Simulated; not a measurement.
SiO$_{2}$ (slab)

```
CELL_PARAMETERS angstrom
2.59897 0.00000 0.00000
-1.29949 2.28454 0.00000
0.00000 0.00000 28.12908
ATOMIC_POSITIONS crystal
Si 0.33247 0.66494 0.31995
O 0.66710 0.33420 0.35801
O 0.66710 0.33420 0.28190
```

Started from the 2H monolayer prototype, which need not be the ambient phase; changed on purpose from its base cell (uniaxial y strain +1.5%).

These are results of DFT, HSE06, plane waves, PAW, not measurements.

In a PAW calculation such maps are meaningful between the atoms, not at the nuclei.

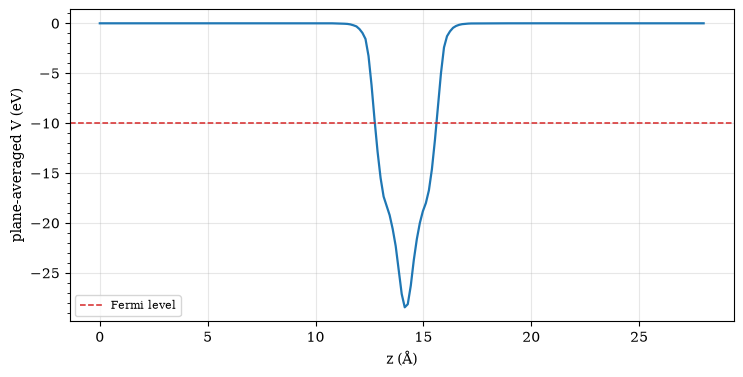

Figure 1. Plane average of the electrostatic potential energy of an electron across the slab.

How far above the Fermi level of the calculation is the vacuum level?

10.0 eV. The slab has a gap, so where the Fermi level lies in it, or at its edge, is a convention, and this isn't a work function in the metallic sense.

What are the slab's thickness and the vacuum gap?

The outermost nuclei are 2.1 Å apart, in 3 atomic planes; the rest of the cell's height, 26.0 Å, is vacuum.

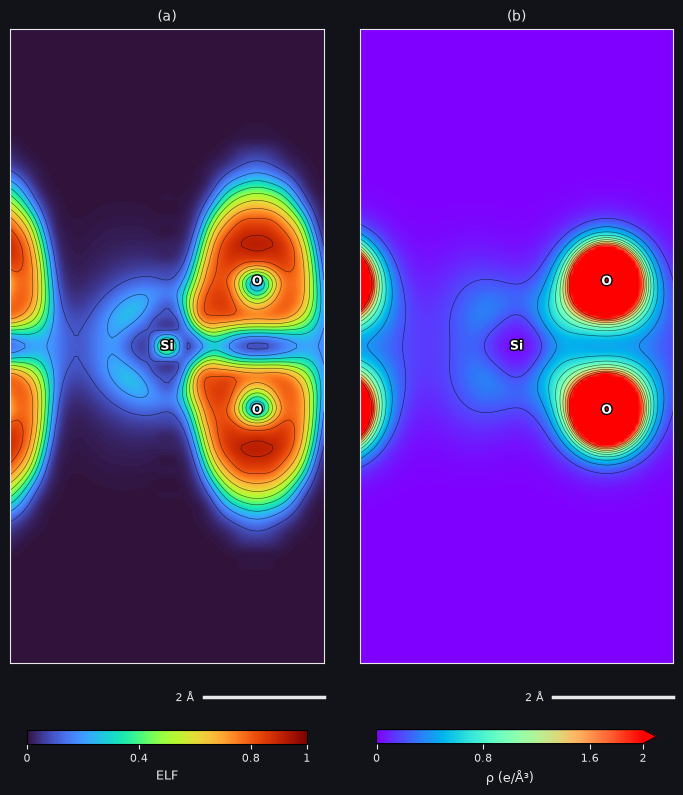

Figure 2. (a) ELF; (b) valence electron density on the (110) plane of the calculation cell, a cut from vacuum to vacuum.

Interpret the plot.

The section cuts through Si and O sites.
Si–O (1.85 Å): ρ at the midpoint is about 0.85 e/Å³; the ELF peaks at about 0.85 between the atoms.
The density dies away to nearly zero in the vacuum.
The ELF also peaks beside O, away from the bonds: lone-pair regions.

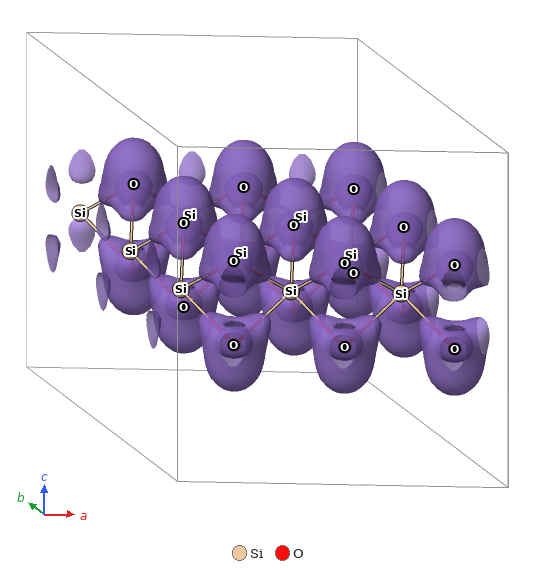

Figure 3. Isosurface of the ELF at 0.75 (purple), seen at an oblique angle. Only the valence region is drawn (cores and ρ < 0.01 e/Å³ removed). Sticks mark near contacts.

Identify the bonds, lone pairs and shells in this picture.

The surface consists of two regions on O in which the atom's valence shell and bonds are merged, counted in one cell of 3 atoms. Counts are for one cell; the picture repeats the cell along the surface.

Run time: the HSE06 single point behind this (3 atoms in its input) took 2.1 min (wall time) on 4 threads of Intel Xeon Platinum 8259CL (Skylake/Cascade Lake), with a peak memory of 3.7 GiB. The command was `dft run input.yaml --threads 4 --pin off --max-ram 5529MiB --backend cpu --events-out ev --progress --plain --runs-dir out`. The host was shared, and the program was a development build.
